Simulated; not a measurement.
**PtS2: one change and its effect**

System: PtS2 (R3m, 3 atoms in the cell).
Method of run A: DFT, r2SCAN, dispersion rvv10, plane waves, PAW, no spin polarisation.

The structure was built on a prototype by a generator. The geometry comes from this level: r2scan-rvv10. Text and figures count atoms from 1; the logs count them from 0 in places.

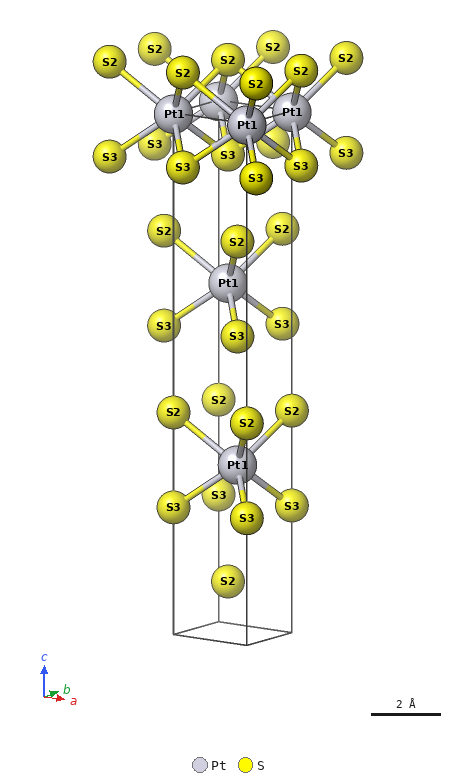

The input geometry (ball-and-stick view of the cell 3 times as large as that of the calculation, set on its symmetry axes, seen slightly off an axis; bonded neighbours outside the cell are drawn too; atoms are numbered from 1 in the order of the input). An atom can appear more than once, as a periodic image. Near neighbours in the periodic cell (some may lie outside the picture): Pt has 6 S at 2.41 to 2.48 Å; S has 3 Pt at 2.41 to 2.48 Å.

Input, run A:
```yaml
crystal:
  lattice:
    - [1.7391392326, 1.0040925041, 5.0958703778]
    - [-1.7391392326, 1.0040925041, 5.0958703778]
    - [0.0, -2.0081850081, 5.0958703778]
  atoms:
    - { symbol: Pt, position: [-0.002625646, -0.002625646, -0.002625646] }
    - { symbol: S, position: [0.4255983386, 0.4255983386, 0.4255983386] }
    - { symbol: S, position: [0.243693974, 0.243693974, 0.243693974] }
kpoints:
  mp_grid: { grid: [6, 6, 6] }
hamiltonian:
  xc: r2scan
  dispersion: rvv10
scf:
  occupations: { method: fermi_dirac, width: 0.02 }
  n_extra_bands: 4
output:
  forces: true
  stress: true
  eigenvalues: true
```

Command:
```bash
dft run input.yaml --threads 4 --pin off --max-ram 3686MiB --backend cpu --events-out ev --progress --plain --runs-dir out
```

Hardware: 4 threads of Arm Neoverse N1, 112 GiB of memory available, shared host.

Output, shortened to warnings, some set-up lines, iterations and results (run A):
```
Basis set: ecut = 500 eV, 1363 PW (Γ), FFT grids on a1−a3, a2−a3, a3, exchange–correlation on 120×120×180 points (64 copies of the dense FFT grid, shifted against one another)
Symmetry: 6 space group operations
k-points: 32 of 216 (time reversal used)
Initial density: superposition of atomic densities (neutral atoms: chi_scale 0, normalization atom), corrected by the library's trained network
[...]
SCF iter   1: F=—  HF=-14343.857229 eV  |F-HF|=—  |Δ(HF+E_count)|=         —  Δρ=1.73e-2  dr2=1.69e-1  dr2_τ=5.37e-2  ethr=1.77e-3  ⟨swp⟩=6.0  Hψ=3296  notcnv=0
SCF iter   2: F=—  HF=-14343.905805 eV  |F-HF|=—  |Δ(HF+E_count)|=   4.86e-2  Δρ=1.85e-2  dr2=3.33e-1  dr2_τ=3.58e-2  ethr=5.62e-4  ⟨swp⟩=2.9  Hψ=1309  notcnv=0  defer=1
SCF iter   3: F=—  HF=-14343.851528 eV  |F-HF|=—  |Δ(HF+E_count)|=   5.43e-2  Δρ=6.38e-3  dr2=7.89e-3  dr2_τ=5.20e-4  ethr=5.62e-4  ⟨swp⟩=2.0  Hψ=902  notcnv=0  defer=1
SCF iter   4: F=—  HF=-14343.851713 eV  |F-HF|=—  |Δ(HF+E_count)|=   1.84e-4  Δρ=2.14e-3  dr2=2.41e-3  dr2_τ=1.17e-4  ethr=2.63e-5  ⟨swp⟩=2.5  Hψ=1195  notcnv=0
SCF iter   5: F=—  HF=-14343.852040 eV  |F-HF|=—  |Δ(HF+E_count)|=   3.27e-4  Δρ=1.57e-3  dr2=3.25e-3  dr2_τ=1.88e-4  ethr=8.02e-6  ⟨swp⟩=2.0  Hψ=1017  notcnv=0
SCF iter   6: F=—  HF=-14343.851616 eV  |F-HF|=—  |Δ(HF+E_count)|=   4.24e-4  Δρ=4.77e-4  dr2=1.56e-4  dr2_τ=3.42e-6  ethr=8.02e-6  ⟨swp⟩=1.0  Hψ=616  notcnv=0
SCF iter   7: F=—  HF=-14343.851611 eV  |F-HF|=—  |Δ(HF+E_count)|=   4.70e-6  Δρ=1.15e-4  dr2=4.22e-6  dr2_τ=3.27e-7  ethr=5.20e-7  ⟨swp⟩=1.8  Hψ=791  notcnv=0
SCF iter   8: F=—  HF=-14343.851616 eV  |F-HF|=—  |Δ(HF+E_count)|=   4.91e-6  Δρ=2.44e-5  dr2=1.14e-7  dr2_τ=2.22e-8  ethr=1.41e-8  ⟨swp⟩=2.3  Hψ=939  notcnv=0
SCF iter   9: F=-14343.851616 eV  HF=-14343.851616 eV  |F-HF|=2.76e-9  |Δ(HF+E_count)|=   1.48e-7  Δρ=5.65e-6  dr2=7.15e-9  dr2_τ=1.19e-9  ethr=3.33e-10  ⟨swp⟩=4.6  Hψ=2377  …
SCF 1 converged in 9 iterations: F = -14343.851616 eV  dr2 = 7.15e-9
SCF converged after 9 iterations
Free energy (F): -14343.851616 eV
Harris-Foulkes:  -14343.851616 eV  (|F-HF|=2.76e-9)
Internal energy: -14343.849424 eV  (E = F + TS)
E sigma→0 (E₀):  -14343.850520 eV
Entropy (-TS):   -0.002192 eV (-0.731 meV/atom)
Fermi energy:    11.691651 eV
--- Per-component energies (eV) ---
  E_band       = -318.066274
  E_kinetic    = 847.532484
  E_local      = -2896.530558  (includes V_loc(G=0)·N_el)
  E_nonlocal   = 259.171403
  E_hartree    = 1136.342009
  E_xc         = -427.592604
  E_vxc        = -523.873931  (∫ρ·V_xc dr)
  E_paw        = -10698.489957  (= ΣΔE_a)
  E_vpaw       = -307.525653  (= ΣTr[D̂ρ^β])
  E_aug_tail   = 0.000122  (compensation charges beyond the density's cutoff)
  E_vtau       = 30.477951  (kinetic-family band-sum trace: ∫τ·v_τ [+ j·A + Jᵃ·Aᵃ] dr)
  E_ewald      = -2563.831296
  E_core_change = -0.451028  (= ΣΔE_core)
  E_smearing   = -0.002192  (= −TS)
  E_closure    = -0.000000  (closes the sum)
  Σ components = -14343.851616   (vs F -14343.851616, Δ=0.00e0)
--- Forces (eV/Å), atoms counted from 1 ---
  atom   1  Pt     0.00000000    -0.00000000    -0.01877506
  atom   2  S     -0.00000000     0.00000000     0.03661453
  atom   3  S      0.00000000    -0.00000000    -0.01782081
  max |Σ_I F_I| component: 1.87e-5 eV/Å
--- Stress (GPa, compression-positive) ---
        0.071463      -0.000000      -0.000000
       -0.000000       0.071463      -0.000000
       -0.000000      -0.000000      -0.154310
  P = ⅓ Tr σ = -0.0038 GPa (-0.038 kbar)
```

Run B used a changed input.

The two runs side by side:

| quantity | run A | run B |
| --- | --- | --- |
| outcome | converged | converged |
| free energy per atom (eV) | −4781.2839 | −4782.6340 |
| energy per atom, smearing taken to zero (eV) | −4781.2835 | −4782.6337 |
| gap on the mesh (eV) | 0.00 | 0.00 |
| pressure (GPa) | 0.00 | 1.38 |
| largest force (eV/Å) | 0.037 | 0.023 |
| SCF iterations | 9 | 9 |
| irreducible k-points | 32 | 32 |
| plane waves at Γ | 1363 | 1363 |
| wall time (shared host) | 8.7 s | 4.7 s |

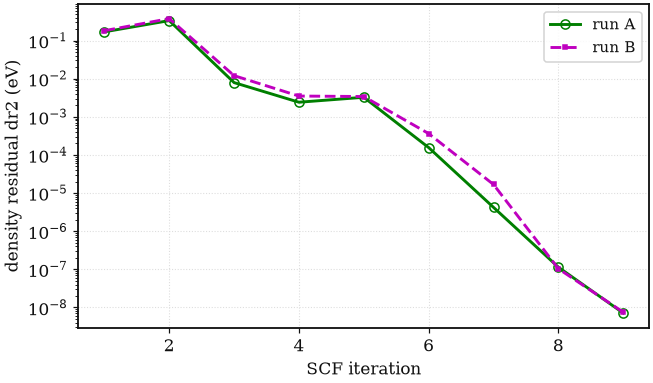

Convergence of the two runs: density residual dr2 against the SCF iteration. Run A takes 9 iterations in all, and run B takes 9.

What was changed in the input?

The change (lines with − go, lines with + come):
```diff
-  dispersion: rvv10
```

The total energies belong to different models, so their difference says nothing on which is more stable or more accurate. The pressure goes from 0.00 to 1.38 GPa. The dispersion correction adds attraction between all atoms, which pulls the cell inwards and lowers the pressure. The number of SCF iterations is the same. On the same kind of shared host run B took about 0.53 times as long.

Output, shortened to warnings, some set-up lines, iterations and results (run B):
```
Basis set: ecut = 500 eV, 1363 PW (Γ), FFT grids on a1−a3, a2−a3, a3, exchange–correlation on 108×108×160 points (64 copies of the dense FFT grid, shifted against one another)
Symmetry: 6 space group operations
k-points: 32 of 216 (time reversal used)
Initial density: superposition of atomic densities (neutral atoms: chi_scale 0, normalization atom), corrected by the library's trained network
[...]
SCF iter   1: F=—  HF=-14347.908049 eV  |F-HF|=—  |Δ(HF+E_count)|=         —  Δρ=1.77e-2  dr2=1.81e-1  dr2_τ=5.50e-2  ethr=1.77e-3  ⟨swp⟩=6.0  Hψ=3294  notcnv=0
SCF iter   2: F=—  HF=-14347.963104 eV  |F-HF|=—  |Δ(HF+E_count)|=   5.51e-2  Δρ=1.96e-2  dr2=3.75e-1  dr2_τ=4.06e-2  ethr=6.02e-4  ⟨swp⟩=2.9  Hψ=1325  notcnv=0  defer=1
SCF iter   3: F=—  HF=-14347.902385 eV  |F-HF|=—  |Δ(HF+E_count)|=   6.07e-2  Δρ=6.88e-3  dr2=1.20e-2  dr2_τ=4.41e-4  ethr=6.02e-4  ⟨swp⟩=2.1  Hψ=899  notcnv=0  defer=1
SCF iter   4: F=—  HF=-14347.902281 eV  |F-HF|=—  |Δ(HF+E_count)|=   1.04e-4  Δρ=2.26e-3  dr2=3.50e-3  dr2_τ=1.61e-4  ethr=3.99e-5  ⟨swp⟩=2.8  Hψ=1222  notcnv=0
SCF iter   5: F=—  HF=-14347.902460 eV  |F-HF|=—  |Δ(HF+E_count)|=   1.79e-4  Δρ=1.62e-3  dr2=3.40e-3  dr2_τ=2.01e-4  ethr=1.17e-5  ⟨swp⟩=2.0  Hψ=996  notcnv=0
SCF iter   6: F=—  HF=-14347.902055 eV  |F-HF|=—  |Δ(HF+E_count)|=   4.06e-4  Δρ=6.07e-4  dr2=3.63e-4  dr2_τ=3.86e-6  ethr=1.13e-5  ⟨swp⟩=1.0  Hψ=640  notcnv=0
SCF iter   7: F=—  HF=-14347.902026 eV  |F-HF|=—  |Δ(HF+E_count)|=   2.84e-5  Δρ=1.53e-4  dr2=1.68e-5  dr2_τ=3.40e-7  ethr=1.21e-6  ⟨swp⟩=1.0  Hψ=616  notcnv=0
SCF iter   8: F=—  HF=-14347.902029 eV  |F-HF|=—  |Δ(HF+E_count)|=   2.43e-6  Δρ=2.32e-5  dr2=1.04e-7  dr2_τ=1.79e-8  ethr=5.59e-8  ⟨swp⟩=2.3  Hψ=843  notcnv=0
SCF iter   9: F=-14347.902029 eV  HF=-14347.902029 eV  |F-HF|=7.59e-10  |Δ(HF+E_count)|=   1.66e-7  Δρ=4.43e-6  dr2=7.53e-9  dr2_τ=1.12e-9  ethr=3.33e-10  ⟨swp⟩=5.5  Hψ=2733  …
SCF 1 converged in 9 iterations: F = -14347.902029 eV  dr2 = 7.53e-9
SCF converged after 9 iterations
Free energy (F): -14347.902029 eV
Harris-Foulkes:  -14347.902029 eV  (|F-HF|=7.59e-10)
Internal energy: -14347.900001 eV  (E = F + TS)
E sigma→0 (E₀):  -14347.901015 eV
Entropy (-TS):   -0.002028 eV (-0.676 meV/atom)
Fermi energy:    11.703376 eV
--- Per-component energies (eV) ---
  E_band       = -317.672865
  E_kinetic    = 848.023851
  E_local      = -2897.799824  (includes V_loc(G=0)·N_el)
  E_nonlocal   = 259.375050
  E_hartree    = 1137.137800
  E_xc         = -431.763066
  E_vxc        = -524.389829  (∫ρ·V_xc dr)
  E_paw        = -10698.591644  (= ΣΔE_a)
  E_vpaw       = -307.644825  (= ΣTr[D̂ρ^β])
  E_aug_tail   = 0.000156  (compensation charges beyond the density's cutoff)
  E_vtau       = 30.489608  (kinetic-family band-sum trace: ∫τ·v_τ [+ j·A + Jᵃ·Aᵃ] dr)
  E_ewald      = -2563.831296
  E_core_change = -0.451028  (= ΣΔE_core)
  E_smearing   = -0.002028  (= −TS)
  E_closure    = -0.000000  (closes the sum)
  Σ components = -14347.902029   (vs F -14347.902029, Δ=0.00e0)
--- Forces (eV/Å), atoms counted from 1 ---
  atom   1  Pt     0.00000000    -0.00000000    -0.01906021
  atom   2  S      0.00000000    -0.00000000    -0.00388190
  atom   3  S      0.00000000     0.00000000     0.02294392
  max |Σ_I F_I| component: 1.80e-6 eV/Å
--- Stress (GPa, compression-positive) ---
        1.509197      -0.000000      -0.000000
       -0.000000       1.509197      -0.000000
       -0.000000      -0.000000       1.112283
  P = ⅓ Tr σ = 1.3769 GPa (13.769 kbar)
```

For both runs: Spin–orbit coupling is left out, which matters for Pt.
